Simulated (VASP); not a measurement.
## AlAs: one change and its effect

System: AlAs (2 atoms in the cell).
Method of run 1: DFT, PBE0, plane waves, PAW (VASP 6.6.1).

The structure was built on a prototype by a generator. The geometry comes from this level: r2SCAN. 

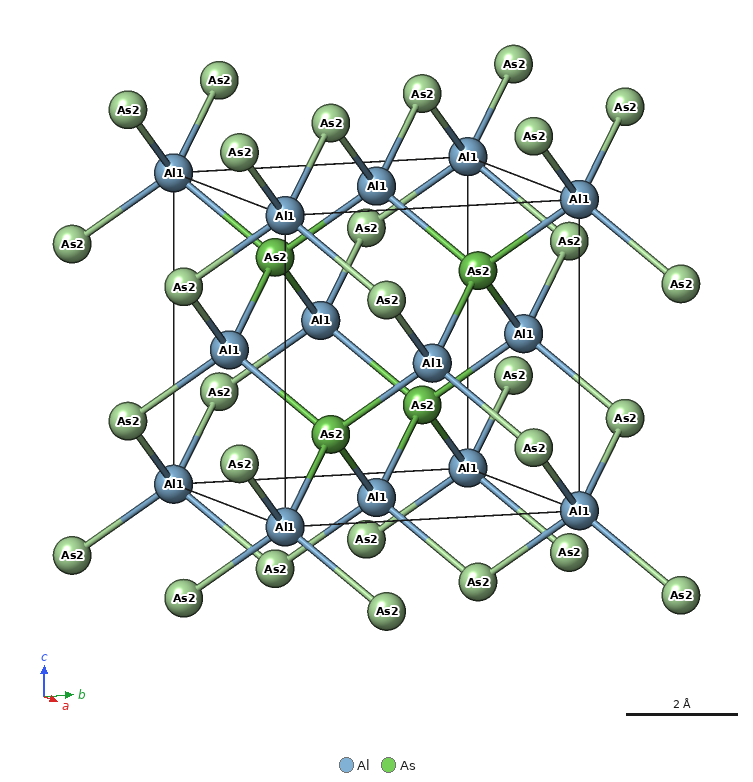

Figure 1. The structure as given in the input (ball-and-stick view of the cell 4 times as large as that of the calculation, set on its symmetry axes, seen slightly off an axis; neighbours outside the cell are drawn fainter; atoms are numbered from 1 in the order of the input).

**INCAR, run 1**
```
AEXX = 0.250000
ENCUT = 520.000000
SIGMA = 0.010000
EDIFF = 1.00e-07
ALGO = Normal
GGA = PE
PREC = Accurate
PRECFOCK = Fast
IBRION = -1
ISIF = 2
ISMEAR = 0
ISTART = 1
NBANDS = 11
NELM = 120
NSW = 0
LASPH = .TRUE.
LCHARG = .FALSE.
LHFCALC = .TRUE.
LWAVE = .FALSE.
LREAL = .FALSE.
HFRCUT = -1
```

**KPOINTS, run 1**
```
KPOINTS created by Atomic Simulation Environment
0
Gamma
6 6 6
0 0 0
```

**KPOINTS_OPT, run 1**
```
special points
6
Reciprocal
0.0000000000 0.0000000000 0.0000000000 1
0.5000000000 0.0000000000 0.5000000000 1
0.5000000000 0.2500000000 0.7500000000 1
0.3750000000 0.3750000000 0.7500000000 1
0.5000000000 0.5000000000 0.5000000000 1
0.6250000000 0.2500000000 0.6250000000 1
```

**POSCAR, run 1**
```
Al As
 1.0000000000000000
    -0.0000000000000000    2.8389246377092618    2.8389246377092618
     2.8389246377092618    0.0000000000000000    2.8389246377092618
     2.8389246377092618    2.8389246377092618    0.0000000000000000
 Al  As
   1   1
Cartesian
  0.0000000000000000  0.0000000000000000  0.0000000000000000
  1.4194623188546309  1.4194623188546309  1.4194623188546309
```

**OSZICAR and lines of OUTCAR (run 1)**
```
N       E                     dE             d eps       ncg     rms          rms(c)
DAV:   1    -0.118341565503E+02   -0.11834E+02   -0.74438E-01   472   0.457E+00    0.903E+00
DAV:   2    -0.118402655708E+02   -0.61090E-02   -0.11626E-02   412   0.593E-01    0.616E+00
DAV:   3    -0.118394034030E+02    0.86217E-03   -0.57862E-04   406   0.147E-01    0.373E+00
DAV:   4    -0.118390398822E+02    0.36352E-03   -0.14721E-04   409   0.616E-02    0.222E+00
DAV:   5    -0.118389167754E+02    0.12311E-03   -0.51522E-05   409   0.354E-02    0.131E+00
DAV:   6    -0.118388748863E+02    0.41889E-04   -0.13860E-05   418   0.197E-02    0.766E-01
DAV:   7    -0.118388608009E+02    0.14085E-04   -0.40002E-06   397   0.113E-02    0.444E-01
DAV:   8    -0.118388564167E+02    0.43843E-05   -0.13782E-06   409   0.670E-03    0.256E-01
DAV:   9    -0.118388552656E+02    0.11511E-05   -0.49229E-07   406   0.403E-03    0.147E-01
DAV:  10    -0.118388550975E+02    0.16815E-06   -0.17485E-07   358   0.245E-03    0.847E-02
DAV:  11    -0.118388551775E+02   -0.80003E-07   -0.59957E-08   203   0.152E-03
   1 F= -.11838855E+02 E0= -.11838855E+02  d E =-.235416E-16
       N       E                     dE             ncg
DAV:   1     0.160109738973E+03   -0.12257E+04      132
DAV:   2     0.282076120123E+02   -0.13190E+03      164
DAV:   3     0.196733691338E+02   -0.85342E+01      164
DAV:   4     0.195829851295E+02   -0.90384E-01      170
DAV:   5     0.195817937832E+02   -0.11913E-02      173
DAV:   6     0.195817496026E+02   -0.44181E-04      186
DAV:   7     0.195817491356E+02   -0.46696E-06      162
DAV:   8     0.195817491210E+02   -0.14546E-07      154
[... from OUTCAR:]
   NELECT =       8.0000    total number of electrons
 E-fermi :   3.0707
  free  energy   TOTEN  =       -11.8388551775 eV
  energy  without entropy=      -11.8388551775  energy(sigma->0) =      -11.83885518
```

The input of run 2 differs as follows (lines with − go, lines with + come):
```diff
+HFSCREEN = 0.207900
-HFRCUT = -1
```

How does run 2 compare with run 1?

The total energies belong to different methods, so their difference says nothing on which is more stable or more accurate. The gap on the mesh goes from 2.76 to 2.10 eV. HFSCREEN sets the range of the screened exchange: 0.2 gives HSE06, and 0 the unscreened PBE0. The SCF takes 12 iterations against 11.

**OSZICAR and lines of OUTCAR (run 2)**
```
N       E                     dE             d eps       ncg     rms          rms(c)
DAV:   1    -0.109633781140E+02   -0.10963E+02   -0.72182E-01   461   0.458E+00    0.896E+00
DAV:   2    -0.109666863027E+02   -0.33082E-02   -0.79635E-03   406   0.552E-01    0.580E+00
DAV:   3    -0.109657142556E+02    0.97205E-03   -0.40127E-04   414   0.118E-01    0.350E+00
DAV:   4    -0.109653558122E+02    0.35844E-03   -0.13128E-04   409   0.568E-02    0.205E+00
DAV:   5    -0.109652341945E+02    0.12162E-03   -0.40464E-05   409   0.320E-02    0.118E+00
DAV:   6    -0.109651938537E+02    0.40341E-04   -0.11550E-05   421   0.181E-02    0.674E-01
DAV:   7    -0.109651812289E+02    0.12625E-04   -0.36073E-06   397   0.105E-02    0.387E-01
DAV:   8    -0.109651768013E+02    0.44276E-05   -0.13258E-06   412   0.643E-03    0.220E-01
DAV:   9    -0.109651757220E+02    0.10793E-05   -0.47968E-07   409   0.390E-03    0.124E-01
DAV:  10    -0.109651754603E+02    0.26169E-06   -0.17971E-07   376   0.243E-03    0.696E-02
DAV:  11    -0.109651755611E+02   -0.10075E-06   -0.51392E-08   219   0.143E-03    0.411E-02
DAV:  12    -0.109651756573E+02   -0.96185E-07   -0.24675E-08   200   0.105E-03
   1 F= -.10965176E+02 E0= -.10965176E+02  d E =-.446319E-49
       N       E                     dE             ncg
DAV:   1     0.175600547587E+03   -0.12102E+04      132
DAV:   2     0.473922748567E+02   -0.12821E+03      164
DAV:   3     0.387905185304E+02   -0.86018E+01      164
DAV:   4     0.386990608632E+02   -0.91458E-01      170
DAV:   5     0.386979431326E+02   -0.11177E-02      173
DAV:   6     0.386979048525E+02   -0.38280E-04      178
DAV:   7     0.386979036925E+02   -0.11601E-05      154
DAV:   8     0.386979036409E+02   -0.51535E-07      162
[... from OUTCAR:]
   NELECT =       8.0000    total number of electrons
 E-fermi :   3.4568
  free  energy   TOTEN  =       -10.9651756573 eV
  energy  without entropy=      -10.9651756573  energy(sigma->0) =      -10.96517566
```

**The two runs side by side**

```csv
quantity,run 1,run 2
outcome,converged,converged
free energy per atom (eV),−5.9194,−5.4826
gap on the mesh (eV),2.76,2.10
pressure (GPa),−0.14,−0.03
largest force (eV/Å),0.000,0.000
SCF iterations,11,12
irreducible k-points,16,16
```
